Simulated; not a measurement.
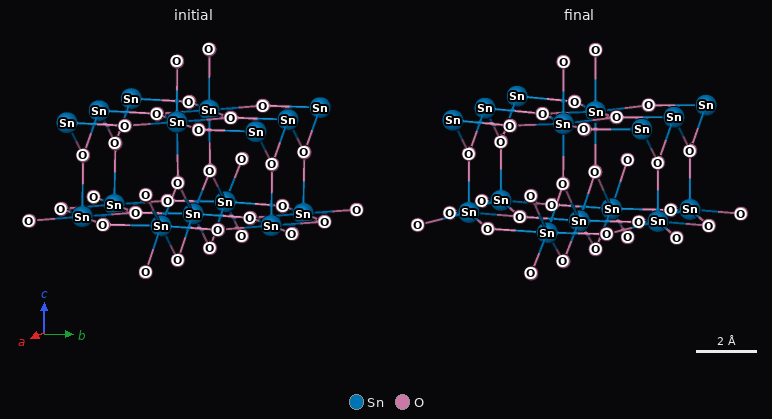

The structure of a slab of composition Sn16O32 before (left) and after (right) a relaxation, at one scale.

The picture is a ball-and-stick view of the atoms within 5.8 Å of the atom that moves most (axes of the 2 × 1 repeat of the cell, outlined in the plane, without the vacuum (origin shifted)), seen slightly off an axis.

Theory: DFT, PBEsol, PAW, plane waves. Settings: plane-wave cutoff 420 eV; k-point mesh 6 × 3 × 1; no spin polarisation; atoms relaxed in a fixed cell; force threshold 0.03 eV/Å; at most 80 steps.

### Describe what moved and what it gained.

The atom that moves furthest relative to the structure's centre is a Sn atom (0.23 Å at 10° to the normal (−c side)). By element the largest moves are Sn 0.23 Å, O 0.17 Å. The cell doesn't change. Among the contacts that change: O–Sn 2.018 → 2.163 Å, O–Sn 2.131 → 1.990 Å, O–Sn 2.056 → 2.166 Å, O–Sn 2.081 → 1.990 Å. Bond angles that change, for instance: O–Sn–O 179.6° → 164.0°, O–Sn–O 179.4° → 164.0°, O–Sn–O 88.7° → 98.1°. The energy falls by 1.607 eV per cell of the calculation in 5 geometry steps. The largest force component goes from 2.6 to 0.018 eV/Å.

Timing: the run behind this (48 atoms in its input, 3 SCF iterations) needed 8.1 s on one NVIDIA GB200 GPU, with 8 threads of Arm Neoverse V2. Command: `dft run in.yaml --threads 8 --pin off --max-ram 118750MiB --runs-dir r --events-out ev --progress --plain --backend cuda --devices 0, --max-vram 170GiB`. The host was shared with other jobs. The program was a development build.
